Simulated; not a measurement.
# What a change does: single-point calculation on Ra

System: Ra (Im-3m, 1 atom in the cell).
Method of the first run: DFT PBE, scalar-relativistic, plane waves, PAW, no spin polarisation.

Text and figures count atoms from 1; the logs count them from 0 in places.

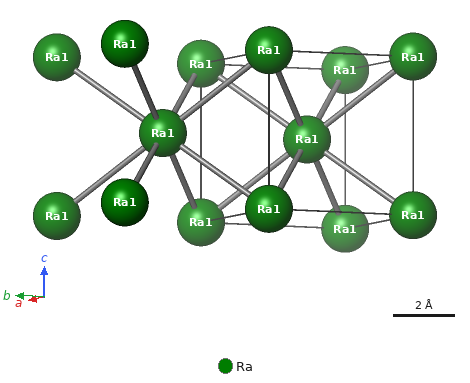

The input geometry (ball-and-stick view of the cell 2 times as large as that of the calculation, set on its symmetry axes, repeated 1 × 2 × 1, seen at an oblique angle; atoms are numbered from 1 in the order of the input). Near neighbours in the crystal (not all of them lie inside the picture): Ra has 8 Ra at 4.57 Å.

The input, the first run:
```yaml
crystal:
  lattice:
    - [-2.6408868405, 2.6408868405, 2.6408868405]
    - [2.6408868405, -2.6408868405, 2.6408868405]
    - [2.6408868405, 2.6408868405, -2.6408868405]
  atoms:
    - { symbol: Ra, position: [0.0, 0.0, 0.0] }
basis:
  ecutwfc: 600
  ecutrho_ratio: 5
kpoints:
  mp_grid: { grid: [6, 6, 6] }
hamiltonian:
  xc: pbe
scf:
  occupations: { method: gaussian, width: 0.05 }
output:
  forces: true
  stress: true
  eigenvalues: true
```

Launched with:
```bash
dft run input.yaml --threads 4 --pin off --max-ram 6144MiB --backend cpu --events-out ev --progress --plain --runs-dir out
```

Hardware: 4 threads of Intel Xeon (Granite Rapids), 192 GiB of memory available, shared host.

Output, shortened to warnings, some set-up lines, iterations and results (the first run):
```
Basis set: ecut = 600 eV, 2491 PW (Γ), exchange–correlation on 90×90×90 points (8 copies of the dense FFT grid, shifted against one another)
Symmetry: 48 space group operations
k-points: 16 of 216
Initial density: superposition of atomic densities (chi_scale 0.1, normalization cell)
[...]
SCF iter   1: F=—  HF=-15358.177252 eV  |F-HF|=—  |Δ(HF+E_count)|=         —  Δρ=4.57e-3  dr2=2.13e-2  ethr=3.10e-3  ⟨swp⟩=6.6  Hψ=1527  notcnv=0
SCF iter   2: F=—  HF=-15358.177205 eV  |F-HF|=—  |Δ(HF+E_count)|=   4.67e-5  Δρ=2.84e-3  dr2=9.60e-3  ethr=1.06e-4  ⟨swp⟩=1.9  Hψ=418  notcnv=0
SCF iter   3: F=—  HF=-15358.178109 eV  |F-HF|=—  |Δ(HF+E_count)|=   9.04e-4  Δρ=8.08e-4  dr2=9.24e-4  ethr=4.80e-5  ⟨swp⟩=2.6  Hψ=366  notcnv=0
SCF iter   4: F=—  HF=-15358.178229 eV  |F-HF|=—  |Δ(HF+E_count)|=   1.20e-4  Δρ=1.80e-4  dr2=1.33e-5  ethr=4.62e-6  ⟨swp⟩=2.4  Hψ=276  notcnv=0
SCF iter   5: F=—  HF=-15358.178229 eV  |F-HF|=—  |Δ(HF+E_count)|=   2.63e-8  Δρ=2.08e-5  dr2=2.46e-7  ethr=6.65e-8  ⟨swp⟩=2.0  Hψ=294  notcnv=0
SCF iter   6: F=-15358.178229 eV  HF=-15358.178229 eV  |F-HF|=1.39e-8  |Δ(HF+E_count)|=   1.88e-7  Δρ=4.24e-6  dr2=1.36e-8  ethr=5.00e-10  ⟨swp⟩=7.1  Hψ=1231  notcnv=0
SCF 1 converged in 6 iterations: F = -15358.178229 eV  dr2 = 1.36e-8
SCF converged after 6 iterations
Free energy (F): -15358.178229 eV
Harris-Foulkes:  -15358.178229 eV  (|F-HF|=1.39e-8)
Internal energy: -15358.175451 eV  (E = F + TS)
E sigma→0 (E₀):  -15358.176840 eV
Entropy (-TS):   -0.002778 eV (-2.778 meV/atom)
Fermi energy:    6.869397 eV
--- Per-component energies (eV) ---
  E_band       = -652.461886
  E_kinetic    = 322.655111
  E_local      = -3467.727149  (includes V_loc(G=0)·N_el)
  E_nonlocal   = 485.250743
  E_hartree    = 1310.776677
  E_xc         = -596.638505
  E_vxc        = -192.406375  (∫ρ·V_xc dr)
  E_paw        = -11428.171585  (= ΣΔE_a)
  E_vpaw       = -421.791214  (= ΣTr[D̂ρ^β])
  E_aug_tail   = 0.000232  (compensation charges beyond the density's cutoff)
  E_ewald      = -1984.320974
  E_smearing   = -0.002778  (= −TS)
  E_closure    = 0.000000  (closes the sum)
  Σ components = -15358.178229   (vs F -15358.178229, Δ=0.00e0)
--- Forces (eV/Å), atoms counted from 1 ---
  atom   1  Ra     0.00000000    -0.00000000     0.00000000
  max |Σ_I F_I| component: 7.49e-30 eV/Å
--- Stress (GPa, compression-positive) ---
       -0.219642       0.000000       0.000000
       -0.000000      -0.219642      -0.000000
        0.000000       0.000000      -0.219642
  P = ⅓ Tr σ = -0.2196 GPa (-2.196 kbar)
```

For the second run the input was changed thus:
```diff
-    - [-2.6408868405, 2.6408868405, 2.6408868405]
-    - [2.6408868405, -2.6408868405, 2.6408868405]
-    - [2.6408868405, 2.6408868405, -2.6408868405]
+    - [-2.6153901437, 2.6153901437, 2.6153901437]
+    - [2.6153901437, -2.6153901437, 2.6153901437]
+    - [2.6153901437, 2.6153901437, -2.6153901437]
```

How does the second run compare with the first run?

With the same functional and potentials, the second run lies 1.5 meV per atom lower. The pressure goes from −0.22 to 0.00 GPa. The volume per atom goes from 73.67 to 71.56 Å³. The cell is scaled evenly with the atoms at fixed fractional positions, so −ΔP/Δ ln V estimates the bulk modulus midway between the two volumes: about 7.6 GPa. The number of SCF iterations is the same. The plane waves at Γ go from 2491 to 2347.

Output, shortened to warnings, some set-up lines, iterations and results (the second run):
```
Basis set: ecut = 600 eV, 2347 PW (Γ), exchange–correlation on 90×90×90 points (8 copies of the dense FFT grid, shifted against one another)
Symmetry: 48 space group operations
k-points: 16 of 216
Initial density: superposition of atomic densities (chi_scale 0.1, normalization cell)
[...]
SCF iter   1: F=—  HF=-15358.179764 eV  |F-HF|=—  |Δ(HF+E_count)|=         —  Δρ=4.72e-3  dr2=2.21e-2  ethr=3.10e-3  ⟨swp⟩=6.6  Hψ=1537  notcnv=0
SCF iter   2: F=—  HF=-15358.179125 eV  |F-HF|=—  |Δ(HF+E_count)|=   6.39e-4  Δρ=2.92e-3  dr2=9.80e-3  ethr=1.10e-4  ⟨swp⟩=1.9  Hψ=417  notcnv=0
SCF iter   3: F=—  HF=-15358.179595 eV  |F-HF|=—  |Δ(HF+E_count)|=   4.70e-4  Δρ=8.10e-4  dr2=8.75e-4  ethr=4.90e-5  ⟨swp⟩=2.7  Hψ=370  notcnv=0
SCF iter   4: F=—  HF=-15358.179703 eV  |F-HF|=—  |Δ(HF+E_count)|=   1.08e-4  Δρ=1.79e-4  dr2=1.45e-5  ethr=4.38e-6  ⟨swp⟩=2.1  Hψ=266  notcnv=0
SCF iter   5: F=—  HF=-15358.179709 eV  |F-HF|=—  |Δ(HF+E_count)|=   5.96e-6  Δρ=2.40e-5  dr2=3.03e-7  ethr=7.23e-8  ⟨swp⟩=1.8  Hψ=266  notcnv=0
SCF iter   6: F=-15358.179709 eV  HF=-15358.179709 eV  |F-HF|=1.78e-8  |Δ(HF+E_count)|=   2.23e-7  Δρ=5.03e-6  dr2=1.56e-8  ethr=5.00e-10  ⟨swp⟩=7.8  Hψ=1242  notcnv=0
SCF 1 converged in 6 iterations: F = -15358.179709 eV  dr2 = 1.56e-8
SCF converged after 6 iterations
Free energy (F): -15358.179709 eV
Harris-Foulkes:  -15358.179709 eV  (|F-HF|=1.78e-8)
Internal energy: -15358.177400 eV  (E = F + TS)
E sigma→0 (E₀):  -15358.178555 eV
Entropy (-TS):   -0.002309 eV (-2.309 meV/atom)
Fermi energy:    7.128117 eV
--- Per-component energies (eV) ---
  E_band       = -646.542572
  E_kinetic    = 322.864985
  E_local      = -3435.120415  (includes V_loc(G=0)·N_el)
  E_nonlocal   = 485.284867
  E_hartree    = 1297.400021
  E_xc         = -596.757842
  E_vxc        = -192.570628  (∫ρ·V_xc dr)
  E_paw        = -11428.183690  (= ΣΔE_a)
  E_vpaw       = -421.804461  (= ΣTr[D̂ρ^β])
  E_aug_tail   = 0.000231  (compensation charges beyond the density's cutoff)
  E_ewald      = -2003.665557
  E_smearing   = -0.002309  (= −TS)
  E_closure    = -0.000000  (closes the sum)
  Σ components = -15358.179709   (vs F -15358.179709, Δ=0.00e0)
--- Forces (eV/Å), atoms counted from 1 ---
  atom   1  Ra     0.00000000    -0.00000000     0.00000000
  max |Σ_I F_I| component: 7.49e-30 eV/Å
--- Stress (GPa, compression-positive) ---
        0.001368       0.000000       0.000000
       -0.000000       0.001368       0.000000
        0.000000       0.000000       0.001368
  P = ⅓ Tr σ = 0.0014 GPa (0.014 kbar)
```

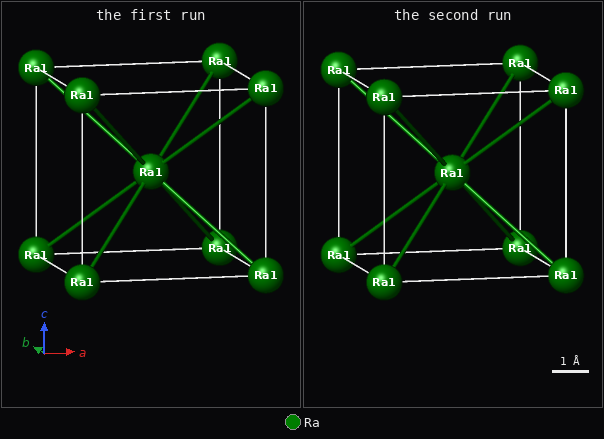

The two input geometries at one scale (ball-and-stick view of the cell 2 times as large as that of the calculation, set on its symmetry axes, seen slightly off an axis). The atoms keep their places relative to the cell (all moves are under 0.005 Å). Cell: a = b = c 5.282 → 5.231 Å (−1.0 %). Volume −2.9 %. Among the contacts that change: Ra1–Ra1 4.574 → 4.530 Å.

The two runs side by side:

```tsv
quantity	the first run	the second run
outcome	converged	converged
free energy per atom (eV)	−15358.1782	−15358.1797
energy per atom, smearing taken to zero (eV)	−15358.1768	−15358.1786
gap on the mesh (eV)	0.00	0.00
pressure (GPa)	−0.22	0.00
volume per atom (Å³)	73.67	71.56
largest force (eV/Å)	0.000	0.000
SCF iterations	6	6
irreducible k-points	16	16
plane waves at Γ	2491	2347
```

For both runs: Spin–orbit coupling is left out, which matters for Ra.

Time and hardware: of two timed runs behind this (PBE single point), the shorter needed 0.48 s of wall time and the longer 0.49 s, on 4 threads of Intel Xeon 6975P-C (Granite Rapids). The machines were shared, so the times are rough. The program was a development build.
